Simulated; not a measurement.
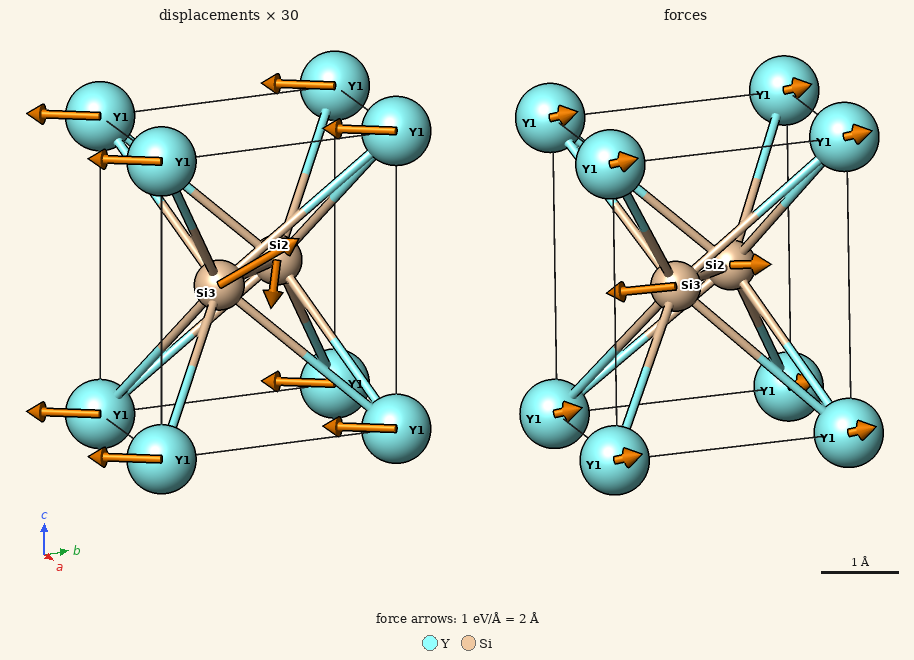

Left: crystalline YSi2 (built on the AlB2 type), with orange arrows for the displacements applied to it (without the part that the change of the cell carries along). Right: the displaced structure with the computed forces. Besides, the cell is strained by +0.9 % along [2 3 −3], −0.7 % along [3 −2 −1], −2.2 % along [1 1 1] (volume −2.0 %). A ball-and-stick model of the cell of the calculation, seen slightly off an axis.

Method: DFT PBE, scalar-relativistic, plane waves, PAW. Set-up: plane-wave cutoff 420 eV; k-point mesh 10 × 10 × 8; occupations gaussian; smearing width 0.05 eV; no spin polarisation.

**How do the forces relate to the distortion?**

Atoms are displaced by up to 0.04 Å (root mean square over those that move 0.03 Å) relative to the cell: Si3 0.04 Å along [3 3 2], Y1 0.03 Å along [−1 −1 0]. No relaxation follows. Among the bonded contacts that change: Si–Y 3.087 → 2.967 to 3.147 Å, Si–Si 2.371 → 2.314 to 2.395 Å. The space group (tolerance 0.01 Å) goes from P6/mmm (No. 191) to P1 (No. 1). The energy rises by 9.5 meV per atom. Pressure: 0.0 GPa before, 2.1 GPa after. The principal stresses (compression positive) are 3.7 GPa along [3 2 2], 2.2 GPa along [1 −1 −1], 0.2 GPa along [1 2 −2]. The largest force is 0.5 eV/Å, on Si3, roughly along [−1 −1 0]. The forces mostly point back along the displacements (cosine −0.76).

Wall time of the runs with 3 atoms in the input: PBE single point, 15 s; PBE cell relaxation, 17 s. They ran on 2 threads of Arm Neoverse V1. Launch command: `dft run input.yaml --threads 2 --pin off --max-ram 2662MiB --backend cpu --events-out ev --progress --plain --runs-dir out`. The times give a sense of scale, and aren't a controlled comparison. The hosts were shared, and the program was a development build.
